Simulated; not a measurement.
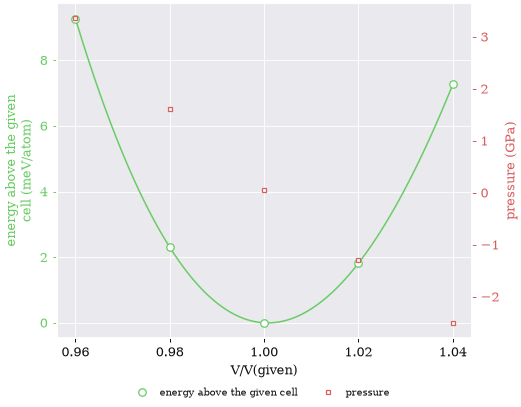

The figure shows the energy above the given cell and pressure against V/V(given) for HgSe, space group Fm-3m (No. 225) (cell built by us, not taken from a database).

Cell as given: a = 4.004 Å, b = 4.004 Å, c = 4.004 Å, α = 60.00°, β = 60.00°, γ = 60.00°; 2 atoms.

Calculation: plane-wave density functional theory, PAW datasets, Gaussian smearing 0.05 eV: equation of state, the given cell scaled in volume with shape and atoms relaxed at each volume (as far as symmetry leaves them free); third-order Birch-Murnaghan fit. Level: PBEsol, no spin polarisation.

- PAW set: soft_2
- wave cutoff: 420 eV
- k mesh: 10×10×10
- symmetry use: detected

V(given) is 22.70 Å³/atom.

Give the fitted equation-of-state parameters.

A third-order Birch–Murnaghan fit gives V0 = 22.72 Å³/atom, B0 = 72.3 GPa and B′ = 5.3.

What does the pressure do across the range?

It falls from 3.353 GPa at V/V(given) 0.96 to −2.504 GPa at 1.04, and changes sign near 1.00.

The computed values:

| V/V(given) | energy above the given cell (meV/atom) | pressure (GPa) |
| --- | --- | --- |
| 0.96 | 9.27 | 3.353 |
| 0.98 | 2.30 | 1.605 |
| 1.00 | 0.00 | 0.061 |
| 1.02 | 1.82 | −1.302 |
| 1.04 | 7.27 | −2.504 |

Time and hardware: 5 of the runs behind this (PBEsol single point; inputs of 2 atoms) took 1.4 to 5 s of wall time each (median 1.4 s), on 4 threads (processor not recorded). The program was a development build.
